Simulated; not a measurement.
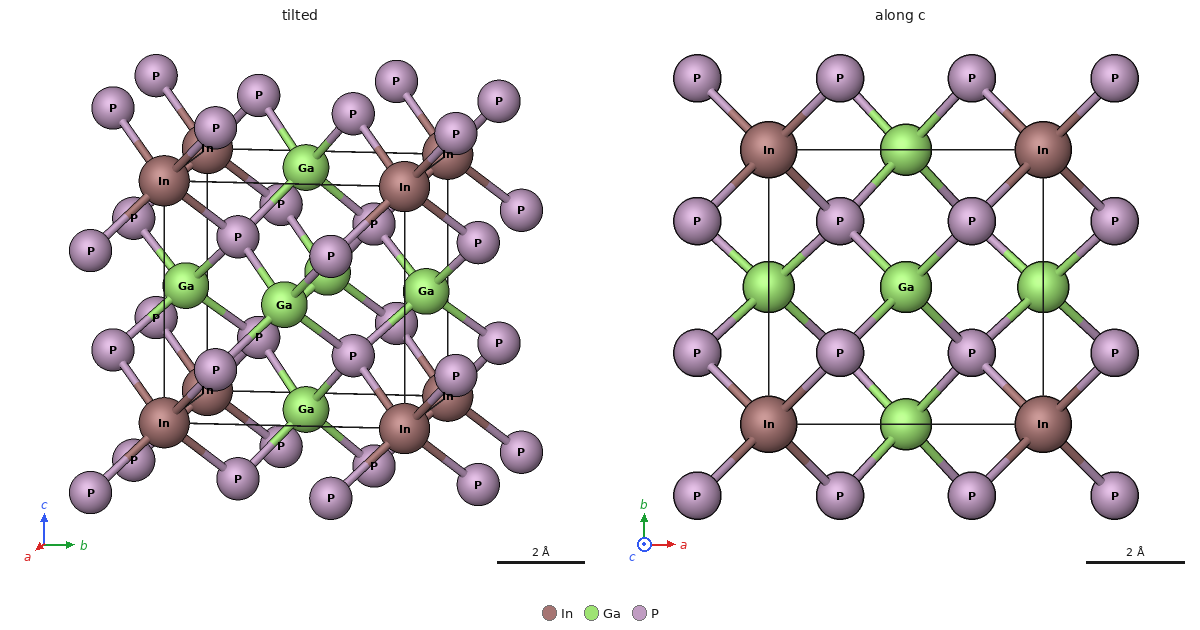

Shown here is a ball-and-stick view of the crystal, taken slightly off an axis and along the c axis. The conventional unit cell is drawn as a box. Some neighbours outside the box are added. Cell: a = 5.62 Å, b = 5.62 Å, c = 5.62 Å, α = 90.00°, β = 90.00°, γ = 90.00°.

The cell started as a structure type filled with these elements by a generator (whether the compound takes this form wasn't checked). Earlier steps of the study may have refined or changed the cell and positions. A calculation with the program used it as input.

**In words:**

The material is InGa3P4. It is primitive cubic, space group P-43m (No. 215). With Z = 1, the cell contains 1 In, 3 Ga, 4 P. Each In atom has four P in a tetrahedral arrangement at about 2.5 Å around it. Ga bonds to four P in a tetrahedral arrangement at about 2.4 Å. Each P atom is coordinated by three Ga and one In in a tetrahedral arrangement (about 2.4 Å to Ga, 2.5 Å to In). The bonds build a three-dimensional framework.

Computational set-up: DFT PBE, scalar-relativistic, plane waves, PAW, a kinetic-energy cutoff of 420 eV, a 6×6×6 sampling of the Brillouin zone, Gaussian smearing of 0.02 eV, no spin polarisation.

**Is it conducting or gapped at this level?**

A semiconductor at this level, with a gap of 1.05 eV, direct.

**What charge does Bader's analysis assign to each element?**

In +0.86 e; Ga +0.84 e; P -0.85 e.

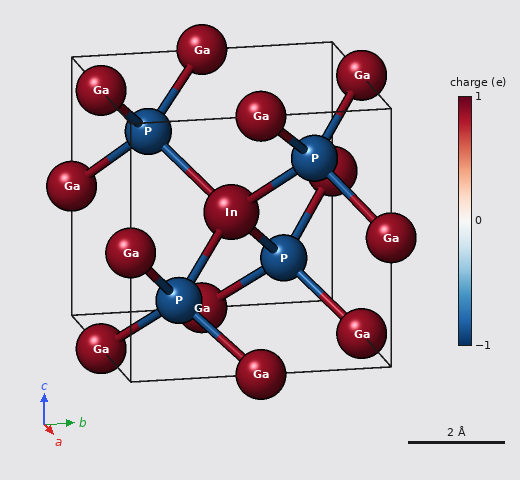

The atoms coloured by those charges. The run's cell of 8 atoms is drawn, so axes and origin can differ from the first picture.

**Are forces and stress small enough to call this relaxed?**

Yes. All forces vanish to within 0.01 eV/Å. The pressure is 0.0 GPa, close to zero.

The PBE single point behind this (8 atoms in its input) took 52 s of wall time on 4 threads of Arm Neoverse V2, with a peak memory of 0.84 GiB. Command: `dft run input.yaml --threads 4 --pin off --max-ram 8192MiB --backend cpu --events-out ev --progress --plain --runs-dir out`. The host was shared, so the time is rough. The program was a development build.
